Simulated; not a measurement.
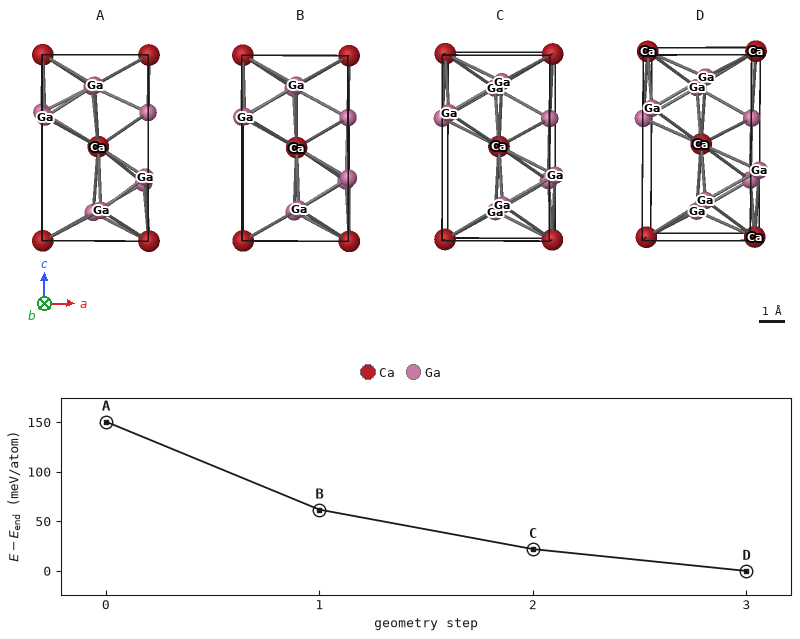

Frames of a relaxation of crystalline CaGa4 (a generated structure, set up in P1) (coarse preliminary run), marked on the history of the run. A ball-and-stick model of the cell of the calculation, seen along the b axis.

Level of theory: DFT PBE, scalar-relativistic, plane waves, PAW. (plane-wave cutoff 420 eV; k-point mesh 6 × 4 × 4; occupations gaussian; smearing width 0.2 eV; no spin polarisation; cell and atoms relaxed; force threshold 0.025 eV/Å; at most 60 steps)

> What happens along the run?

The run was cut off at its time limit before it had confirmed the relaxation, so the last structure need not be the relaxed one. The atom that moves furthest relative to the cell is a Ga atom (0.56 Å along [−2 1 −2]). Largest moves by element: Ga 0.56 Å, Ca 0.15 Å. The volume changes by −3.1 %, with a 4.330 → 4.427 Å (+2.2 %), b 6.813 → 6.545 Å (−3.9 %), c 7.598 → 7.600 Å (0.0 %), α 88.0° → 82.9°, β 90.2° → 89.2°, γ 89.3° → 83.3°. Near-neighbour distances that change, for instance: Ga–Ga 3.461 → 2.806 Å, Ga–Ga 3.417 → 2.803 Å, Ga–Ga 2.882 → 2.532 Å, Ca–Ga 2.963 → 3.276 Å. Bond angles that change, for instance: Ca–Ga–Ga 131.7° → 106.3°, Ca–Ga–Ga 128.7° → 153.7°, Ga–Ga–Ga 85.4° → 64.2°. The space group stays P1 (No. 1). The energy falls by 151 meV per atom in 3 geometry steps. The largest force component goes from 2 to 0.12 eV/Å. The pressure goes from 2.35 to 0.48 GPa. Cost: 9.5 min on 1 thread of Arm Neoverse V1 (shared host), peak memory 0.89 GiB. From step 0 to 1: a Ga atom moves most (0.19 Å), volume −0.8 %, energy −88.8 meV per atom. From step 1 to 2: Ga atoms move most (0.20 Å), volume −0.3 %, energy −39.8 meV per atom. From step 2 to 3: Ga atoms move most (0.19 Å), volume −2.0 %, energy −22.1 meV per atom.
